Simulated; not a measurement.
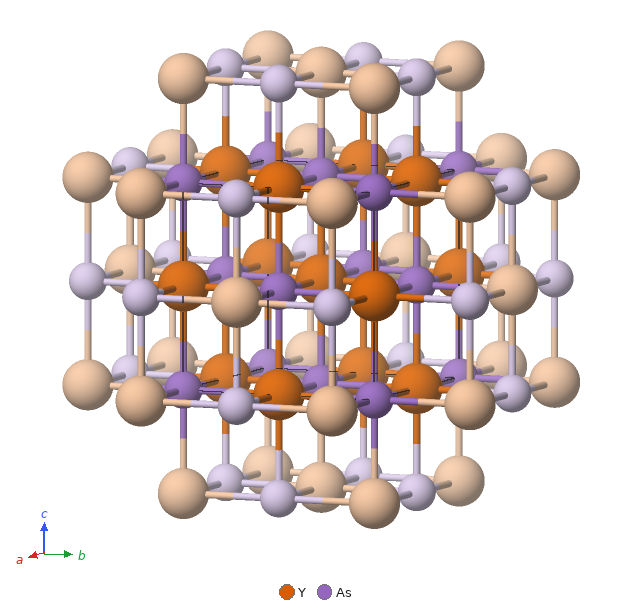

View slightly off an axis, drawn as a ball-and-stick model. The parallelepiped is the conventional unit cell. Atoms just outside the outline that bond to atoms inside are added, in fainter colours.

YAs, rock salt (NaCl type), space group Fm-3m (No. 225), a = 5.826 Å, b = 5.826 Å, c = 5.826 Å, α = 90.00°, β = 90.00°, γ = 90.00°. The initial geometry was a structure type known for this compound. Earlier steps of the study, as a rule a relaxation of our own, may have changed the cell and positions, so they can lie some per cent off the listed ones. The program was used for an electronic-structure calculation on it.

This one geometry was computed with an electronic-structure code (DFT, plane waves, PAW) at five levels of theory: LDA, PBE, r2SCAN, PBEsol and PBE with spin-orbit coupling.

Which level gives the highest pressure at this volume, and what does that say about its equilibrium volume?

Highest: PBE (0.0 GPa), r2SCAN (-0.1 GPa) and PBE with spin-orbit coupling (0.0 GPa), which points to the largest equilibrium volume. Lowest, with the smallest volume: LDA (-5.1 GPa). Levels within 0.5 GPa of each other can't be told apart.

How does the band gap change with the level of theory?

All levels give a metal.

Collect the results in a table.

| level | cutoff (eV) | k-mesh of the run's cell | gap (eV) | pressure (GPa) |
| --- | --- | --- | --- | --- |
| LDA | 420 | 10×10×10 | metal | -5.1 |
| PBE | 420 | 10×10×10 | metal | 0.0 |
| r2SCAN | 500 | 10×10×10 | metal | -0.1 |
| PBEsol | 420 | 10×10×10 | metal | -3.0 |
| PBE with spin-orbit coupling | 420 | 10×10×10 | metal | 0.0 |

Gaps are taken on the k-mesh, the band path or extra points of each run.

Wall time of the runs with 2 atoms in the input: PBE single point, 1.1 s; LDA single point, 1.3 s; PBEsol single point, 1.3 s; r2SCAN single point, 3.5 s; PBE single point with spin-orbit coupling, 9.4 s. They ran on 2 threads of Arm Neoverse V2. Launch command: `dft run input.yaml --threads 2 --pin off --max-ram 2662MiB --backend cpu --events-out ev --progress --plain --runs-dir out`. This isn't a like-for-like benchmark. The hosts were shared, and the program was a development build.
